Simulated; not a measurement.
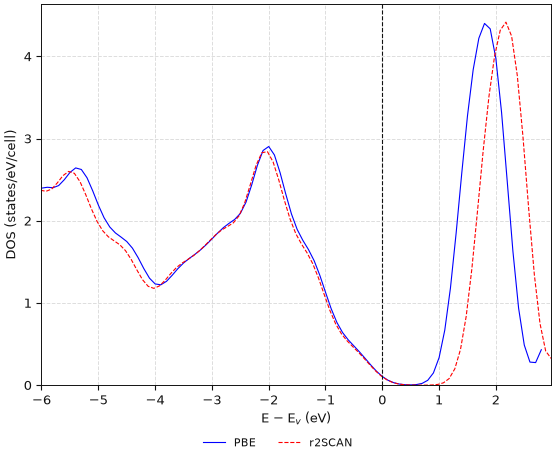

Total densities of states of TiO₂ (fluorite type before straining), space group I4/mmm (No. 139), 3 atoms in the primitive cell, relaxed with r2SCAN, then under −2 % epitaxial xy strain (a = 3.322 Å, c = 4.820 Å (tetragonal axes)), by two methods on the same cell. The DOS curves are built from the levels of the k mesh with Gaussians 0.55 eV wide, which also blur the band edges; ripples of that width can come from the mesh. Each is counted from its own valence-band top.

> What changes from one method to the other?

PBE gives a gap of 0.99 eV and r2SCAN gives a gap of 1.36 eV.

Settings. PBE: built-in PAW set, no spin polarisation, no spin-orbit coupling, 10×10×10 k mesh, 420 eV cutoff, Fermi-Dirac smearing of 0.02 eV. r2SCAN: built-in PAW set, no spin polarisation, no spin-orbit coupling, 10×10×10 k mesh, 500 eV cutoff, fixed occupations.

Gaps are the smallest over all k points computed. The cell is at 16 GPa in PBE and 10 GPa in r2SCAN. LDA, GGA and most meta-GGA functionals understate gaps. The cell was built by a generator and needn't be a form met in nature. r2SCAN: the PAW data sets were made with another functional.

Wall times with 3 atoms in the input: PBE single point, 5.5 s; r2SCAN single point, 11 s. They ran on 2 threads (processor not recorded). Launch command: `dft run input.yaml --threads 2 --pin off --max-ram 2211MiB --backend cpu --events-out ev --progress --plain --runs-dir out`. This isn't a like-for-like benchmark. The program was a development build.
